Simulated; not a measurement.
## Band-structure calculation, with input and output: GaAs (part 2 of 2)

GaAs (I-4m2, 2 atoms in the cell); DFT, HSE06, plane waves, PAW, no spin polarisation; cutoff 420 eV, 6×6×6 k-mesh, fixed occupations. The structure was built on a prototype by a generator. The geometry comes from this level: r2SCAN (a point of a series of strains). It belongs to a series of runs on one base structure; here: uniaxial_z strain +1.0%.

Geometry of the input (Å; fractional positions):
```
0.0000  2.8331  2.8614
2.8331  0.0000  2.8614
2.8331  2.8331  0.0000
Ga 0.0000  0.0000  0.0000
As 0.2500  0.2500  0.2500
```

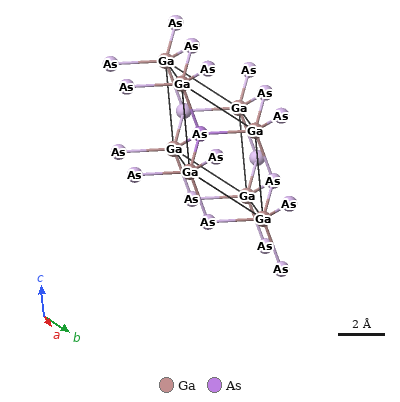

Fig. 1: The input geometry (ball-and-stick view of the reduced cell, seen slightly off an axis; neighbours outside the cell are drawn fainter).

```
hybrid outer 2: dexx = +1.053e-6 eV, tail = 3.84e-8 eV, Δε = 2.93e-3 eV (about 1.08e-4 eV left of the loop's levels)
NSCF: frozen V_eff on 6 k-points
hybrid SCF converged: 2 outer / 12 inner (+4 warm-up), last move |dexx| = 1.05e-6 eV, tail = 3.84e-8 eV
Stability not checked: this state was not tested for a lower state beside it, because the functional holds exact exchange (a hybrid, or Hartree-Fock), whose exchange loop this test does not read (fock_operator; see scf.lower_state_search)
Free energy (F): -8641.586601 eV
Frozen-core exchange: fock
Harris-Foulkes:  -8641.586601 eV  (|F-HF|=1.09e-9)
Internal energy: -8641.586601 eV  (E = F + TS)
E sigma→0 (E₀):  -8641.586601 eV
Fermi energy:    7.579369 eV
--- Per-component energies (eV) ---
  E_band       = -392.871270
  E_kinetic    = 217.254637
  E_local      = -3943.803054  (includes V_loc(G=0)·N_el)
  E_nonlocal   = -244.681797
  E_hartree    = 1989.011348
  E_xc         = -119.171406
  E_vxc        = -109.728905  (∫ρ·V_xc dr)
  E_exx        = -109.315833  (= α·E_x^exact, valence–valence)
  E_paw        = -3746.320353  (= ΣΔE_a)
  E_vpaw       = -71.303418  (= ΣTr[D̂ρ^β])
  E_aug_tail   = -0.000125  (compensation charges beyond the density's cutoff)
  E_ewald      = -2683.912020
  E_core_change = -0.647998  (= ΣΔE_core)
  E_smearing   = -0.000000  (= −TS)
  E_closure    = -0.000000  (closes the sum)
  Σ components = -8641.586601   (vs F -8641.586601, Δ=-1.82e-12)
--- Forces (eV/Å), atoms counted from 1 ---
  atom   1  Ga     0.00000000     0.00000000     0.00000000
  atom   2  As    -0.00000000    -0.00000000    -0.00000000
  max |Σ_I F_I| component: 1.10e-16 eV/Å
--- Stress (GPa, compression-positive) ---
        0.122999       0.000000      -0.000000
        0.000000       0.122999       0.000000
       -0.000000       0.000000      -0.565155
  P = ⅓ Tr σ = -0.1064 GPa (-1.064 kbar)
--- Band table (eV; the first three rows and the last of 30) ---
  k-point 0: bands = ["-30.9762", "-30.9762", "-30.9752", "-30.9656", "-30.9644", "-9.8509", "-9.8485", "-9.8485", "-9.7732", "-9.7711", "-6.2718", "7.5185", "7.5794", "7.5794", "8.8381", "12.0769", "12.0769", "12.1032"]
  k-point 1: bands = ["-30.9761", "-30.9760", "-30.9751", "-30.9655", "-30.9643", "-9.8619", "-9.8450", "-9.8435", "-9.7735", "-9.7712", "-5.9349", "4.7786", "7.1392", "7.1939", "9.9323", "12.6558", "12.6568", "13.0455"]
  k-point 2: bands = ["-30.9759", "-30.9756", "-30.9747", "-30.9654", "-30.9642", "-9.8860", "-9.8362", "-9.8347", "-9.7727", "-9.7701", "-5.0561", "1.8251", "6.5461", "6.6230", "9.4945", "13.0565", "13.1109", "15.7448"]
  k-point 29: bands = ["-30.9758", "-30.9747", "-30.9747", "-30.9659", "-30.9636", "-9.9264", "-9.8072", "-9.8072", "-9.7908", "-9.7638", "-3.6239", "0.2070", "4.7552", "4.7552", "9.6890", "9.9511", "18.9436", "18.9436"]
```

File bands.tsv:
```
# k_distance	band_0	band_1	band_2	band_3	band_4	band_5	band_6	band_7	band_8	band_9	band_10	band_11	band_12	band_13	band_14	band_15	band_16	band_17
# fermi_ev = 7.579369
# lock_threshold_ev = 1e-6
# [0, 0, 0] at k_distance = 0.000000
# [-0.5, -0.5, 0] at k_distance = 1.097915
# [-0.375, -0.375, 0.25] at k_distance = 1.489969
# [-0.375, 0, 0.375] at k_distance = 2.167909
# [0, 0, 0.5] at k_distance = 2.845850
# [-0.5, -0.25, 0.25] at k_distance = 3.626085
# levels_relative_to = fermi_ev
# free_energy_ev = -8641.586601
# largest_residual_norms_ev = 1.766e-4 3.132e-4 3.499e-4 1.546e-4 1.657e-4 7.732e-4 8.100e-4 8.167e-4 7.837e-4 1.182e-3 2.488e-4 4.414e-4 6.061e-4 5.765e-4 7.389e-4 7.890e-4 1.085e-3 9.713e-4
0.000000	-38.555551	-38.555551	-38.554588	-38.544947	-38.543736	-17.430306	-17.427912	-17.427912	-17.352533	-17.350498	-13.851172	-0.060836	0.000000	0.000000	1.258689	4.497499	4.497499	4.523875
1.097915	-38.555204	-38.554034	-38.554034	-38.545227	-38.542969	-17.505724	-17.386523	-17.386523	-17.370193	-17.343134	-11.203317	-7.372413	-2.824153	-2.824153	2.109600	2.371752	11.364187	11.364187
1.489969	-38.554712	-38.554322	-38.554257	-38.544988	-38.543180	-17.495253	-17.397313	-17.392234	-17.361625	-17.348034	-11.233900	-7.143501	-4.118552	-2.369446	2.672589	5.522521	8.967311	9.101468
2.167909	-38.555649	-38.554327	-38.553251	-38.544573	-38.543599	-17.495025	-17.397379	-17.393010	-17.364221	-17.345699	-11.213914	-7.101974	-4.115935	-2.441401	2.589521	5.401336	8.970551	9.069620
2.845850	-38.555133	-38.554830	-38.553922	-38.544656	-38.543526	-17.477008	-17.412012	-17.410611	-17.350772	-17.347889	-11.978828	-7.140361	-1.271164	-1.184831	1.682934	5.390808	5.463992	8.591666
3.626085	-38.555131	-38.554039	-38.554019	-38.544825	-38.543334	-17.493564	-17.401926	-17.389595	-17.360650	-17.349120	-11.125444	-7.119444	-3.779640	-3.544149	5.450780	5.560995	6.358163	6.867179
```

File rho_z.tsv:
```
# z_ang	rho[e/angstrom^3]
# format = dft-planar-average/11
# lattice	0.000000000	2.833085095	2.861415946
# lattice	2.833085095	0.000000000	2.861415946
# lattice	2.833085095	2.833085095	0.000000000
# sites	2
# site	31	0.000000000	0.000000000	0.000000000
# site	33	1.416542548	1.416542548	1.430707973
0.000000	1.393680e0
0.148392	1.285269e0
0.296784	1.024618e0
0.445176	8.688339e-1
0.593568	9.263212e-1
0.741961	1.125902e0
0.890353	1.308329e0
1.038745	1.328378e0
1.187137	1.147546e0
1.335529	8.495953e-1
1.483921	5.601118e-1
1.632313	3.543581e-1
1.780705	2.360816e-1
1.929098	1.749473e-1
2.077490	1.417808e-1
2.225882	1.208549e-1
2.374274	1.068121e-1
2.522666	9.835447e-2
2.671058	9.571401e-2
2.819450	9.946041e-2
2.967842	1.117253e-1
3.116235	1.367577e-1
3.264627	1.844222e-1
3.413019	2.825385e-1
3.561411	4.824844e-1
3.709803	8.174874e-1
3.858195	1.196186e0
```

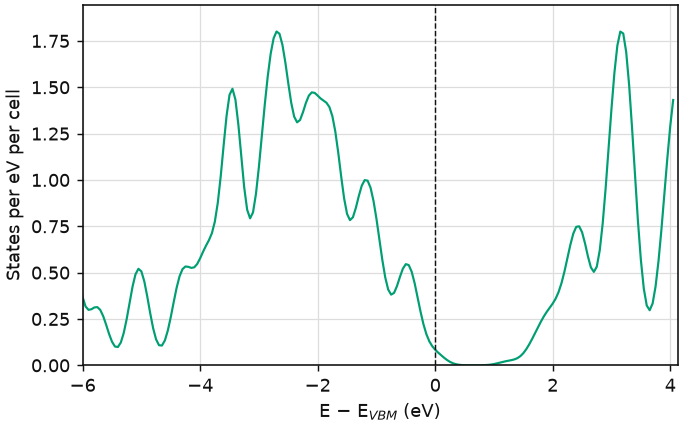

Fig. 2: Density of states (the curve is built from the levels of the k mesh with Gaussians 0.4 eV wide, which also blur the band edges), with energies from the valence-band top. There is a gap of 1.26 eV on the k-point mesh. Small ripples come from the finite k-point mesh.

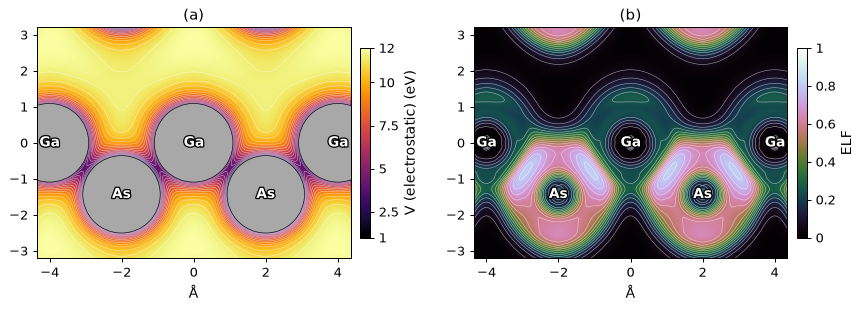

Fig. 3: (a) electrostatic potential (local pseudopotential plus Hartree) felt by an electron; (b) ELF on the (100) plane of the conventional cell. Grey discs, where drawn, cover atomic cores. Ga–As (2.46 Å): the ELF peaks at about 0.80 between the atoms (localised, shared-pair bonding). The strong features right at Ga lie inside the PAW spheres (semicore, d or f shells) and say nothing about bonding. Outside the cores the potential energy rises away from the atoms and is highest about 2.5 Å from the nearest atoms; outside the discs it spans about 10 eV, and its zero is arbitrary. Core electrons are frozen (PAW), so the fields are smoothed inside the atomic spheres.

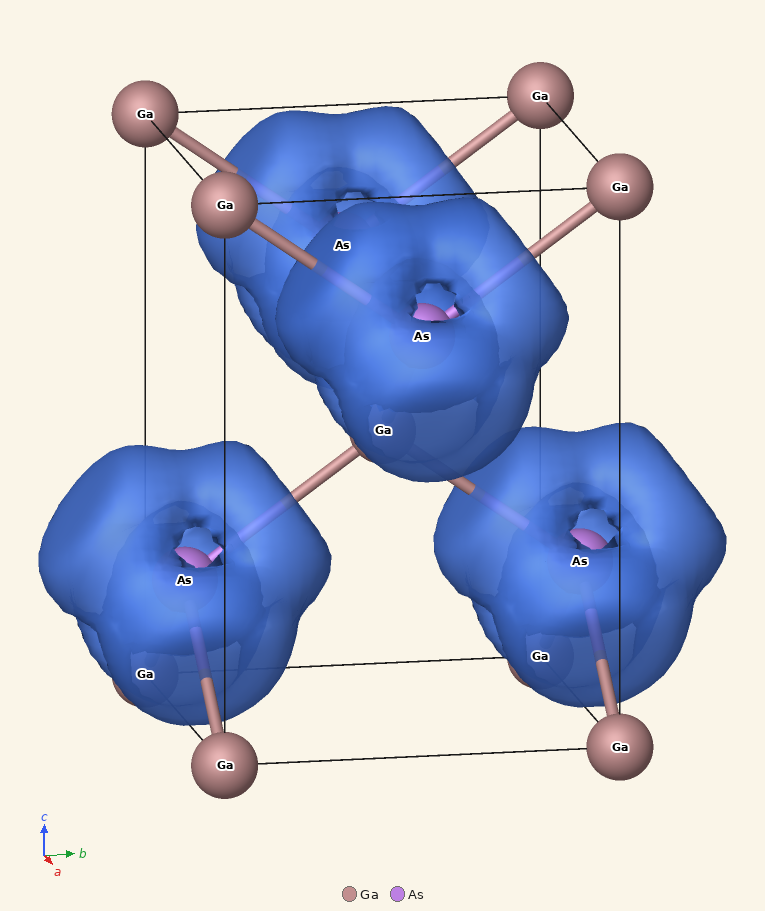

Fig. 4: Isosurface of the ELF at 0.6 (blue), seen slightly off an axis. Core shells and regions of very low density are left out. Sticks mark near contacts. The outline is the cell set on symmetry axes. Profiles from the grid: Ga–As (2.46 Å): the ELF peaks at about 0.80 between the atoms, which marks a shared electron pair.

Cost: the HSE06 single point behind this (2 atoms in its input) took 30 s of wall time on one NVIDIA H100 GPU, with 2 threads of AMD EPYC 7R13 (Zen 3). The host was shared, and the program was a development build.
